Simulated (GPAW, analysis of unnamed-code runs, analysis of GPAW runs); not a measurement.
## N-H pair in ZnO: local vibrational mode against experiment (GPAW)

How near does this set-up come to the measured local vibrational mode? Subject: N-H pair in ZnO. Set-up: PBE, plane waves 500 eV, 72-site cell, PBE lattice, k: the zone centre alone. The model is a cell of 72 host atoms with N put on another atom's site and H put in between. The frequencies come from force constants among the defect atom and its neighbours, with the masses of the isotopes named. A local or semilocal functional is the cheapest first rung.

Measured beforehand: N-H stretch, 1H: 3150.6 cm⁻¹, by FTIR absorption (quoted in “Hydrogen-related defects in hydrothermally grown ZnO studied by Fourier Transform Infrared Spectroscopy”, 2010, Halvard Haug, quoting earlier work (2007)). N-D stretch, 2H: 2339.7 cm⁻¹, by FTIR absorption (quoted in “Hydrogen-related defects in hydrothermally grown ZnO studied by Fourier Transform Infrared Spectroscopy”, 2010, Halvard Haug, quoting earlier work (2007)). The calculation is set beside it at the end.

Calculated with GPAW 26.7.0; GPAW plane-wave PAW DFT, PBE; relaxation of all atoms of a defect supercell.

## 1. The structure

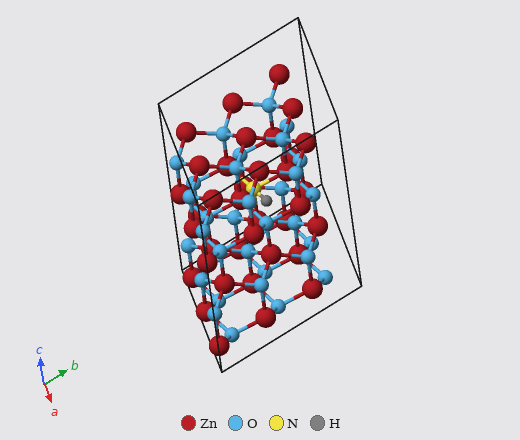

The cell as given, from a free direction (zinc red, oxygen blue, nitrogen yellow, hydrogen grey).

The cell holds 73 atoms: 36 Zn, 35 O, 1 N and 1 H. Its edges and angles: a = 9.799 Å, b = 9.799 Å, c = 10.541 Å, α = 90.0°, β = 90.0°, γ = 120.0°. It derives from ZnO (space group P6_3mc). Nearest the centre at fractional (0.502, 0.584, 0.424): N36 at 0.51 Å, H73 at 0.51 Å, Zn46 at 1.86 Å, Zn38 at 1.88 Å, Zn33 at 1.90 Å, Zn14 at 2.50 Å, O60 at 2.85 Å, O68 at 2.86 Å.

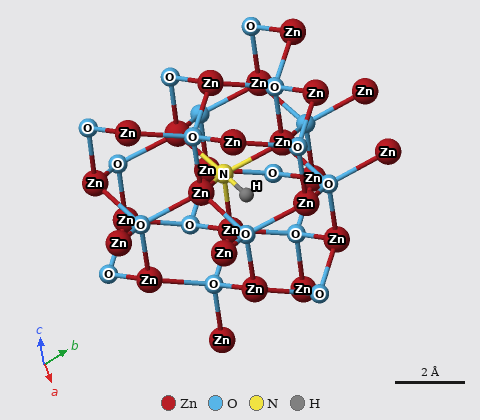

The atoms within 5 Å of the centre.

The host's primitive cell comes from a first run (GPAW plane-wave PAW DFT, PBE; relaxation of cell and atoms of a defect-free cell): vectors of 3.266, 3.266 and 5.271 Å. That is 12.18 Å³ an atom, 2.3 % over the diffraction cell's volume. The supercell is built on it.

## 2. Relaxation, charge 0

Every later number rests on the structure around the defect, so the atoms are relaxed at the host's lattice first.

The input, run.py:

```python
import numpy as np
from ase.io import read, write
from ase.parallel import parprint, world
from gpaw import GPAW, PW
from ase.optimize import BFGS

atoms = read('POSCAR')
calc = GPAW(mode=PW(500),
            xc='PBE',
            kpts={'size': (1, 1, 1), 'gamma': True},
            occupations={'name': 'fermi-dirac', 'width': 0.01},
            nbands=332,
            convergence={'density': 1e-05, 'forces': 0.001},
            maxiter=150,
            symmetry='off',
            txt='gpaw.txt')
atoms.calc = calc
opt = BFGS(atoms, trajectory='relax.traj', logfile='-')
done = opt.run(fmax=0.01, steps=80)
parprint('Converged:', done)
energy = atoms.get_potential_energy()
forces = atoms.get_forces()
parprint(f'Energy: {energy:.6f} eV, largest force {np.linalg.norm(forces, axis=1).max():.4f} eV/A')
calc.write('gs.gpw')
write('final.xyz', atoms)
for s in range(calc.get_number_of_spins()):
    parprint('Levels (eV), spin', s, calc.get_eigenvalues(kpt=0, spin=s)[-16:].round(3))
```

The input, POSCAR:

```
Zn O  Zn O  Zn O  Zn O  Zn O  Zn O  Zn O  Zn O  Zn O  N  Zn O  Zn O  Zn O  Zn O  Zn O  Zn O  Zn O  Zn O  Zn O  H 
 1.0000000000000000
     9.7993846098364799    0.0000000000000000    0.0000000000000000
    -4.8996923049182399    8.4863913106907063   -0.0000000059827576
     0.0000000000000000   -0.0000000073719128   10.5410797372057701
 Zn  O   Zn  O   Zn  O   Zn  O   Zn  O   Zn  O   Zn  O   Zn  O   Zn  O   N   Zn  O   Zn  O   Zn  O   Zn  O   Zn  O   Zn  O   Zn  O   Zn  O   Zn  O   H  
   2   2   2   2   2   2   2   2   2   2   2   2   2   2   2   2   2   1   1   2   2   2   2   2   2   2   2   2   2   2   2   2   2   2   2   2   2   1
Direct
  0.1105655553941833  0.2239175777852746  0.2496897525208339
  0.2237104118240412  0.1123951830523209  0.0013276732830111
  0.2212376639367885  0.1117104077262889  0.1908747491654170
  0.1107530663605049  0.2238273922839967  0.4403499634541564
  0.1128077514587559  0.2223274367429487  0.7488252282995779
  0.2201862642407898  0.1106632807444667  0.5007427503503278
  0.2235300018251469  0.1134658008547798  0.6895488201507982
  0.1094421720538445  0.2208822893191407  0.9382226059799970
  0.1093714780116134  0.5541092178861893  0.2487865130648156
  0.2211980127302316  0.4440812354527272 -0.0017570300496685
  0.2228260709967922  0.4429854226173608  0.1886581835671499
  0.1130818236929431  0.5556708627475523  0.4401340988890857
  0.1101651679295778  0.5569441055066482  0.7497718466033730
  0.2236910269900400  0.4436911555875354  0.4994064436204225
  0.2228615333720594  0.4467117081913797  0.6897439911947684
  0.1112424083863529  0.5576401881468298  0.9392472843503842
  0.1095492317583174  0.8891990823202061  0.2489510189191015
  0.2216800580276974  0.7764876790071448 -0.0016399359892316
  0.2230657322802139  0.7800939958000334  0.1892560988011855
  0.1128227696557180  0.8910961148369692  0.4391480927494481
  0.1096209211868039  0.8896422625358855  0.7494743853154628
  0.2221107700025463  0.7758613657479801  0.4991673289675177
  0.2209770743234935  0.7760265977011358  0.6906983844311155
  0.1112534149732919  0.8909713891966261  0.9397609133662387
  0.4453608328122656  0.2241920236963995  0.2509898049364598
  0.5548504347050303  0.1121571385002249  0.0012047866742178
  0.5572163841314576  0.1128707193846199  0.1905172535813904
  0.4455074078602196  0.2212342905002993  0.4404170798654957
  0.4452218287376924  0.2218588449177992  0.7515951245336419
  0.5536635276001658  0.1111647876548924  0.5005912919240392
  0.5562554937702416  0.1133337036490124  0.6889658965306225
  0.4433338504622036  0.2215547793653741  0.9378087741040303
  0.4460375186613229  0.5549092495101815  0.2495549784603014
  0.5576798599188715  0.4450954925309977  0.0006720621793324
  0.5538744112993479  0.4443645796235733  0.1883542411612594
  0.4455034588826749  0.5578977159774895  0.4393377699451026
  0.4467481168830739  0.5563529106397956  0.7501801266751239
  0.5562682852670808  0.4456840909668237  0.5015564089727088
  0.5540900617846655  0.4447561629469444  0.6906055632800231
  0.4454987228409656  0.5552168680602179  0.9409745790032418
  0.4434138601989390  0.8895015867663704  0.2512934268340749
  0.5534166203677414  0.7760133997508418 -0.0005267170891307
  0.5574865555401318  0.7778940051569917  0.1902286019676605
  0.4467200638803766  0.8901103117699070  0.4390000266950670
  0.4449293458049610  0.8911300185523217  0.7500085064649509
  0.5534944562747829  0.7759008412840550  0.4994622499927932
  0.5548792694329084  0.7756699961385231  0.6902450415264813
  0.4434406626380877  0.8866560607052083  0.9400884854646302
  0.7790511353434371  0.2216109597733126  0.2488507468093798
  0.8866722292112541  0.1106884359867995 -0.0001553619097653
  0.8887722062739924  0.1108123805033466  0.1913613845750794
  0.7788511083610531  0.2232197983871719  0.4411122631666941
  0.7769883186182095  0.2232457551172042  0.7511554256332476
  0.8865763865683249  0.1095837322328794  0.5000899649492151
  0.8895248483091367  0.1120108111483541  0.6877335165099844
  0.7767092669183311  0.2234888396165626  0.9392566138417248
  0.7786427390660718  0.5567349961318692  0.2515704774791877
  0.8897272436981257  0.4431487459919369 -0.0008330805111010
  0.8882199219218827  0.4445209039944030  0.1912588935231429
  0.7765028422914533  0.5539385802684954  0.4381662080740763
  0.7760024493144427  0.5546126144128296  0.7511917900120352
  0.8869829575236559  0.4435232244634529  0.4988293924234014
  0.8868394341329874  0.4427129455770767  0.6901403464827380
  0.7788054844648842  0.5542528050101870  0.9392142432400726
  0.7797568101491466  0.8887708679517524  0.2499193875670478
  0.8904502091880299  0.7773519323691113 -0.0009272096451163
  0.8904961379751887  0.7773414827076257  0.1902510104641257
  0.7792603202274320  0.8882283895323982  0.4387866971331046
  0.7794785505656238  0.8883492782342547  0.7497159785064225
  0.8877564829906346  0.7767250498075020  0.4983439888142325
  0.8865398319191711  0.7764735940991530  0.6895173694962952
  0.7794206624319279  0.8908745156142670  0.9402974100716722
  0.5602776831335228  0.6121850871599578  0.4094614999061938
```

The run is started by

```console
OMP_NUM_THREADS=1 mpirun -n 4 gpaw python run.py > stdout
```

What it wrote:

```text
__  _  _
 | _ |_)|_||  |
 |__||  | ||/\| - 26.7.0

Input parameters:
  mode=PW(ecut=500.0),
  convergence={'density': 1e-05, 'forces': 0.001},
  kpts=MonkhorstPack(size=(1, 1, 1), gamma=True),
  maxiter=150,
  nbands=332,
  occupations=Occupations(name='fermi-dirac', width=0.01),
  symmetry=Symmetry(point_group=False, time_reversal=False),
  xc=XC(name='PBE')

Diagonalizing LCAO Hamiltonian
Converting LCAO to pw mode

            O       O       O

            ZnO     ZnO     ZnO

              ZnO     ZnO     ZnO
                 O       O       O
            O  ZZn  O  ZZn  O  ZZn
                   O       O       O
              O  Zn   N HZn   O  Zn
            Zn      Zn      Zn
               OO  Zn  OO  Zn ZnO  Zn
              Zn      Zn
                Zn      Zn      Zn
               Zn      Zn      Zn
                 ZnO     ZnO     ZnO

                   Zn      Zn      Zn

Atoms  # Å, Bohr magnetons
|    | symbol |         x |        y |         z |    initial magnetic moments |
|----|--------|-----------|----------|-----------|-----------------------------|
|  0 |     Zn | -0.013653 | 1.900252 |  2.632000 | ( 0.0000,  0.0000,  0.0000) |
|  1 |     Zn |  1.641523 | 0.953830 |  0.013995 | ( 0.0000,  0.0000,  0.0000) |
|  2 |      O |  1.620646 | 0.948018 |  2.012026 | ( 0.0000,  0.0000,  0.0000) |
|  3 |      O | -0.011373 | 1.899487 |  4.641764 | ( 0.0000,  0.0000,  0.0000) |
|  4 |     Zn |  0.016111 | 1.886758 |  7.893426 | ( 0.0000,  0.0000,  0.0000) |
|  5 |     Zn |  1.615474 | 0.939132 |  5.278369 | ( 0.0000,  0.0000,  0.0000) |
|  6 |      O |  1.634509 | 0.962915 |  7.268589 | ( 0.0000,  0.0000,  0.0000) |
|  7 |      O | -0.009789 | 1.874494 |  9.889879 | ( 0.0000,  0.0000,  0.0000) |
|  8 |     Zn | -1.643191 | 4.702388 |  2.622478 | ( 0.0000,  0.0000,  0.0000) |
|  9 |     Zn | -0.008257 | 3.768647 | -0.018521 | ( 0.0000,  0.0000,  0.0000) |
| 10 |      O |  0.013066 | 3.759348 |  1.988661 | ( 0.0000,  0.0000,  0.0000) |
| 11 |      O | -1.614484 | 4.715640 |  4.639489 | ( 0.0000,  0.0000,  0.0000) |
| 12 |     Zn | -1.649304 | 4.726446 |  7.903405 | ( 0.0000,  0.0000,  0.0000) |
| 13 |     Zn |  0.018084 | 3.765337 |  5.264283 | ( 0.0000,  0.0000,  0.0000) |
| 14 |      O | -0.004844 | 3.790970 |  7.270646 | ( 0.0000,  0.0000,  0.0000) |
| 15 |      O | -1.642158 | 4.732353 |  9.900681 | ( 0.0000,  0.0000,  0.0000) |
| 16 |     Zn | -3.283287 | 7.546091 |  2.624213 | ( 0.0000,  0.0000,  0.0000) |
| 17 |     Zn | -1.632223 | 6.589578 | -0.017287 | ( 0.0000,  0.0000,  0.0000) |
| 18 |      O | -1.636314 | 6.620183 |  1.994964 | ( 0.0000,  0.0000,  0.0000) |
| 19 |      O | -3.260503 | 7.562190 |  4.629095 | ( 0.0000,  0.0000,  0.0000) |
[...]
| 35 |      N |  1.632133 | 4.734538 |  4.631094 | ( 0.0000,  0.0000,  0.0000) |
[...]
| 72 |      H |  2.490858 | 5.195242 |  4.316166 | ( 0.0000,  0.0000,  0.0000) |

Unit cell  # Å
| periodic |         x |         y |         z |   lengths |     angles |
|----------|-----------|-----------|-----------|-----------|------------|
|      yes |  9.799385 |  0.000000 |  0.000000 |  9.799385 |  90.000000 |
|      yes | -4.899692 |  8.486391 | -0.000000 |  9.799277 |  90.000000 |
|      yes |  0.000000 | -0.000000 | 10.541080 | 10.541080 | 120.000365 |

Number of symmetries: 1
Symmetry operations  # r_c * U_cc + t_c -> r_c
|   | kind |            matrix            |
|---|------|------------------------------|
| 0 |  E   |  1, 0, 0,  0, 1, 0,  0, 0, 1 |

BZ-sampling:
  Number of BZ points: 1
  Number of IBZ points: 1

  Monkhorst-Pack size: [1, 1, 1]
  Monkhorst-Pack shift: [0, 0, 0]

K-points  # in reciprocal-cell coordinates
|   |                                coordinates |     weight |
|---|--------------------------------------------|------------|
| 0 | (  0.00000000,   0.00000000,   0.00000000) | 1.00000000 |

Plane wave coefficients: 11129
Cutoff: 500.0 eV

Spin-components: 1 (collinear spins)
Bands:           332
Projectors:      399
Spin-degeneracy: 2
Datatype:        float64

Density:
  Valence electrons: 648.0
  Components: 1
  Grid points: [54 54 56]
  Charge: 0.0  # |e|

Potential:
  Grid points: [54 54 56]

species:
  Zn:
    name:    Zinc
    Z:       30.0
    valence: 12
    core:    18
    charge:  0.0  # [|e|]
    compensation charges:
      type: gauss
      rc: 0.37  # [Å]
      lmax: 2
    cutoffs:
      filter: 2.14  # [Å]
      core: 2.28  # [Å]
    projectors
    | kind |    occ | energy [eV] | rcut [Å] |
    |------|--------|-------------|----------|
    |   4s |  2.000 |      -5.977 |    1.286 |
    |   4p |  0.000 |      -1.117 |    1.270 |
    |   3d | 10.000 |     -10.142 |    1.180 |
    |    s |        |      21.234 |    1.286 |
    |    p |        |      26.095 |    1.270 |
    |    d |        |      17.070 |    1.180 |

    Using partial waves for Zn as LCAO basis

  O:
    name:    Oxygen
    Z:       8.0
    valence: 6
    core:    2
    charge:  0.0  # [|e|]
    compensation charges:
      type: gauss
      rc: 0.21  # [Å]
      lmax: 2
    cutoffs:
      filter: 1.17  # [Å]
      core: 0.83  # [Å]
    projectors
    | kind |    occ | energy [eV] | rcut [Å] |
[...]
|iter:  40| | -318.501842c| -7.75c| -6.46c|-3.49c|

Converged in 40 steps
SCF loop duration: 168.761 s (4.219 s/step)
Energy contributions relative to reference atoms: (reference = -1831931.801712)

Energy contributions:
  Kinetic:         637.674452
  Coulomb:        -529.736359
  Zero:              0.433082
  External:          0.000000
  Xc:             -426.873017
  Entropy:          -0.000000
  Spinorbit:         0.000000
  ----------------------------
  Free energy:    -318.501842
  Extrapolated:   -318.501842

dipole moment: (-0.336710, 0.227329, -33.065863)  # |e|*Ang

Fermi level: 4.252
Eigenvalues  # (at kpt = [0.000, 0.000, 0.000])
| band index |      eig [eV] | occ [0-2] |
|------------|---------------|-----------|
[...]
|        ... |               |           |
[...]
Gap: 0.633 eV
Transition (v -> c):
  (s=0, k=0, n=323, [0.00, 0.00, 0.00]) -> (s=0, k=0, n=324, [0.00, 0.00, 0.00])
No difference between direct/indirect transitions

Forces  # eV/Ang
|        x |        y |        z |
|----------|----------|----------|
[...]
O       O       O

            ZnO     ZnO     ZnO
                        O       O
              ZnO     Zn      Zn
                         O       O
            O  ZZn  O  ZZn  O  ZZn
                   O       O       O
              O   Zn  N  Zn   O  Zn
            Zn      Zn      Zn
              ZnO  Zn  OO  Zn ZnO  Zn
                      Zn
               ZZn     ZZn     ZZn

                 ZnO     ZnO     ZnO

                   Zn      Zn      Zn

Atoms  # Å, Bohr magnetons
|    | symbol |         x |        y |         z |    initial magnetic moments |
|----|--------|-----------|----------|-----------|-----------------------------|
[...]
| 35 |      N |  1.800686 | 4.812087 |  4.559831 | ( 0.0000,  0.0000,  0.0000) |
[...]
| 61 |     Zn |  6.567879 | 3.786473 |  5.265401 | ( 0.0000,  0.0000,  0.0000) |
[...]
| 63 |      O |  4.906818 | 4.717393 |  9.908813 | ( 0.0000,  0.0000,  0.0000) |
| 64 |     Zn |  3.223412 | 7.531234 |  2.652937 | ( 0.0000,  0.0000,  0.0000) |
| 65 |     Zn |  4.886177 | 6.593722 |  0.028389 | ( 0.0000,  0.0000,  0.0000) |
| 66 |      O |  4.865218 | 6.581926 |  2.024193 | ( 0.0000,  0.0000,  0.0000) |
| 67 |      O |  3.230826 | 7.557784 |  4.656741 | ( 0.0000,  0.0000,  0.0000) |
| 68 |     Zn |  3.280120 | 7.570552 |  7.916861 | ( 0.0000,  0.0000,  0.0000) |
| 69 |     Zn |  4.859739 | 6.578292 |  5.278161 | ( 0.0000,  0.0000,  0.0000) |
| 70 |      O |  4.889502 | 6.595455 |  7.271760 | ( 0.0000,  0.0000,  0.0000) |
| 71 |      O |  3.271741 | 7.550084 |  9.908342 | ( 0.0000,  0.0000,  0.0000) |
| 72 |      H |  2.656523 | 5.298864 |  4.242446 | ( 0.0000,  0.0000,  0.0000) |

Unit cell  # Å
| periodic |         x |         y |         z |   lengths |     angles |
|----------|-----------|-----------|-----------|-----------|------------|
|      yes |  9.799385 |  0.000000 |  0.000000 |  9.799385 |  90.000000 |
|      yes | -4.899692 |  8.486391 | -0.000000 |  9.799277 |  90.000000 |
|      yes |  0.000000 | -0.000000 | 10.541080 | 10.541080 | 120.000365 |

Initialization done in: 1.589 s

convergence criteria:
- Maximum integral of absolute [dens]ity change: 1e-05 electrons / valence electron
- Maximum change in the atomic [forces] across last 2 cycles: 0.001 eV/Ang OR
Maximum error relative to the maximum force is below inf
- Maximum [total energy] change in last 3 cyles: 0.0005 eV / valence electron
- Maximum integral of absolute [eigenst]ate change: 4e-08 eV^2 / valence electron
maximum number of iterations: 150

SCF iterations
|iter     | |      energy | eigst |  dens |force |
|---------|-|-------------|-------|-------|------|
|iter:   1| | -318.501900c| -4.19 |       |      |
[...]
|iter:   3| |-1928.444719 | +2.68 | -4.54 |      |
[...]
|iter:   8| | -311.278529 | -0.21 | -1.72 |      |
|iter:   9| | -315.943501 | -0.66 | -1.98 |      |
|iter:  10| | -317.507254 | -1.11 | -2.26 |      |
|iter:  11| | -318.119991 | -1.41 | -2.50 |      |
|iter:  12| | -318.334537 | -1.57 | -2.74 |      |
[...]
|iter:  23| | -318.501675c| -3.76 | -5.11c|      |
[...]
|iter:  32| | -318.501958c| -5.46 | -4.41 |      |
|iter:  33| | -318.501921c| -5.61 | -4.27 |      |
|iter:  34| | -318.501906c| -5.71 | -4.43 |      |
|iter:  35| | -318.501907c| -6.03 | -4.64 |      |
|iter:  36| | -318.501902c| -5.90 | -4.68 |      |
|iter:  37| | -318.501903c| -6.34 | -5.05c|      |
|iter:  38| | -318.501903c| -6.92 | -5.20c|      |
|iter:  39| | -318.501902c| -7.02 | -5.50c|      |
|iter:  40| | -318.501902c| -7.61c| -6.18c|-2.19 |
|iter:  41| | -318.501903c| -7.97c| -6.49c|-3.66c|

Converged in 41 steps
SCF loop duration: 176.778 s (4.312 s/step)
Energy contributions relative to reference atoms: (reference = -1831931.801712)

Energy contributions:
  Kinetic:         637.670621
  Coulomb:        -529.732952
  Zero:              0.433085
  External:          0.000000
  Xc:             -426.872657
  Entropy:          -0.000000
  Spinorbit:         0.000000
  ----------------------------
  Free energy:    -318.501903
  Extrapolated:   -318.501903

dipole moment: (-0.341761, 0.224489, -33.046493)  # |e|*Ang

Fermi level: 4.246
Eigenvalues  # (at kpt = [0.000, 0.000, 0.000])
| band index |      eig [eV] | occ [0-2] |
|------------|---------------|-----------|
[...]
|        ... |               |           |
[...]
|        327 |         7.863 |     0.000 |
|        328 |         7.916 |     0.000 |
|        329 |         7.935 |     0.000 |
|        330 |         7.981 |     0.000 |
|        331 |         8.006 |     0.000 |

Gap: 0.633 eV
Transition (v -> c):
  (s=0, k=0, n=323, [0.00, 0.00, 0.00]) -> (s=0, k=0, n=324, [0.00, 0.00, 0.00])
No difference between direct/indirect transitions

Forces  # eV/Ang
|        x |        y |        z |
|----------|----------|----------|
[...]
|  0.00233 |  0.00056 |  0.00035 |  # Zn  68
|  0.00081 | -0.00135 | -0.00473 |  # Zn  69
| -0.00285 | -0.00199 | -0.00149 |  # O   70
| -0.00585 | -0.00728 |  0.00206 |  # O   71
| -0.00171 |  0.00118 | -0.00226 |  # H   72

# Writing to gs.gpw (mode='')
```

Elapsed: 60 min, on 4 MPI ranks of Arm Neoverse V1, shared host; peak memory 1.9 GiB.

(Continued in part 2 of 2.)

[Logs are printed without paths, hosts, clocks, repeated set-up lines and the standing remarks that a program may print on its own settings, such as how far it seeks lower states.]

[Hosts, paths, dates, database ids (printed as entryN), source tags and the programs' standing remarks are cut or masked in the printed files.]

[For some hosts the program warned that the k-mesh of the response run may be too coarse for force constants and the static dielectric constant; such warnings are not shown here.]
